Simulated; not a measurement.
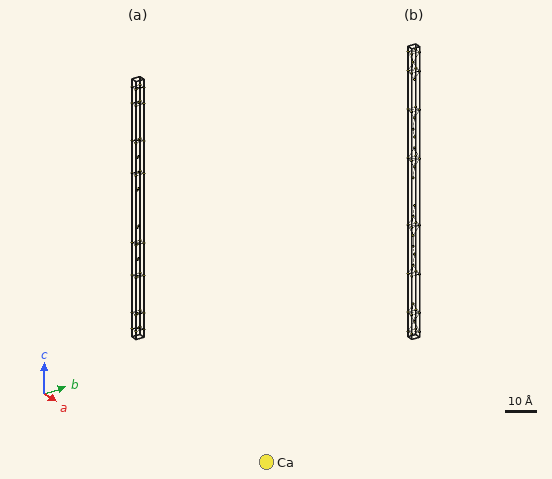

The structure of solid Ca (built on the C_166 type) (coarse preliminary run) before (left) and after (right) a relaxation, at one scale.

The picture is a ball-and-stick view of the conventional cell (3 times the calculation's cell), seen slightly off an axis. Lengths and directions refer to the drawn axes.

Case: C type (R-3m, No. 166).

These are results of DFT PBE, scalar-relativistic, plane waves, PAW, not measurements.

Input
```yaml
crystal:
  lattice:
    - [2.0020698096, 1.1558955434, 29.0273067203]
    - [-2.0020698096, 1.1558955434, 29.0273067203]
    - [0.0, -2.311791087, 29.0273067203]
  atoms:
    - { symbol: Ca, position: [0.239, 0.239, 0.239] }
    - { symbol: Ca, position: [0.761, 0.761, 0.761] }
    - { symbol: Ca, position: [0.094, 0.094, 0.094] }
    - { symbol: Ca, position: [0.906, 0.906, 0.906] }
    - { symbol: Ca, position: [0.031, 0.031, 0.031] }
    - { symbol: Ca, position: [0.969, 0.969, 0.969] }
    - { symbol: Ca, position: [0.365, 0.365, 0.365] }
    - { symbol: Ca, position: [0.635, 0.635, 0.635] }
basis:
  ecutwfc: 420
kpoints:
  mp_grid: { grid: [6, 6, 6] }
hamiltonian:
  xc: pbe
scf:
  occupations: { method: gaussian, width: 0.1 }
  lower_state_search: "off"
output:
  forces: true
  stress: true
  eigenvalues: true
relax:
  adjacent_minimum: "off"
  f_tol: 0.04
  max_steps: 70
  cell: { stress_tol: 0.4 }
```

Q: Describe what moved and what it gained.

A: The largest moves relative to the cell, 2.17 Å, are those of Ca1 and Ca2. Ca2 goes along +c. The volume changes by +5.5 %, with a = b 4.004 → 3.875 Å (−3.2 %), c 87.082 → 98.120 Å (+12.7 %). Among the contacts that change: Ca3–Ca7 5.900 → 3.913 Å, Ca5–Ca6 5.399 → 3.664 Å, Ca5–Ca7 2.313 → 3.931 Å, Ca1–Ca4 2.312 → 3.867 Å. New near contacts form: Ca3–Ca7 (5.90 → 3.91 Å), Ca4–Ca8 (5.90 → 3.91 Å), Ca5–Ca6 (5.40 → 3.66 Å). The space group stays R-3m (No. 166). Over 22 accepted moves (23 points after the start) the energy falls by 3105 meV per atom. The largest force component goes from 0.34 to 0.013 eV/Å. The pressure goes from 7.32 to 0.00 GPa. The SCF was repeated once at an unchanged geometry on a basis and grid sized afresh for the cell, which shifted the energy by 0.2 meV per atom at most. The run took of the order of 9 core-minutes on a shared host.
